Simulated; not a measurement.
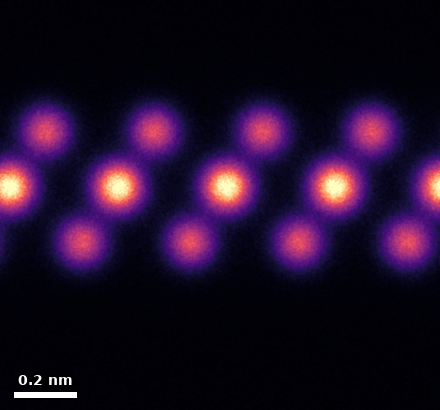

Cross-section of a slab of composition HfTe2, seen along a direction in its plane, the normal pointing up. Simulated incoherent Z contrast: every atom adds Z^1.7 spread by a probe of 1.20 Å full width; channelling and multiple scattering are left out. The probe carries 15 % of its weight in a tail 2.5 times as wide. Shot noise was added. Atomic positions: the geometry relaxed with the program, DFT PBE, scalar-relativistic, plane waves, PAW; the starting structure was generated, so it need not be a known form of this composition.

How many atomic planes does the slab have, and what do they hold from top to bottom?

3 planes (atoms within 0.35 Å in height count as one plane):

```
plane  content  depth below the top plane (Å)
    1       Te                            0.0
    2       Hf                            1.8
    3       Te                            3.5
```

How thick is it, and how does it end on either side?

The outermost planes are 3.5 Å apart. The upper face ends in Te and the lower in Te, so the sequence of planes is the same from both sides.

The PBE cell relaxation behind this (3 atoms in its input) took 76 s (wall time) on 4 threads of Arm Neoverse N1, with a peak memory of 0.93 GiB. The command was `dft run input.yaml --threads 4 --pin off --max-ram 9216MiB --backend cpu --events-out ev --progress --plain --runs-dir out`. The host was shared with other jobs. The program was a development build.
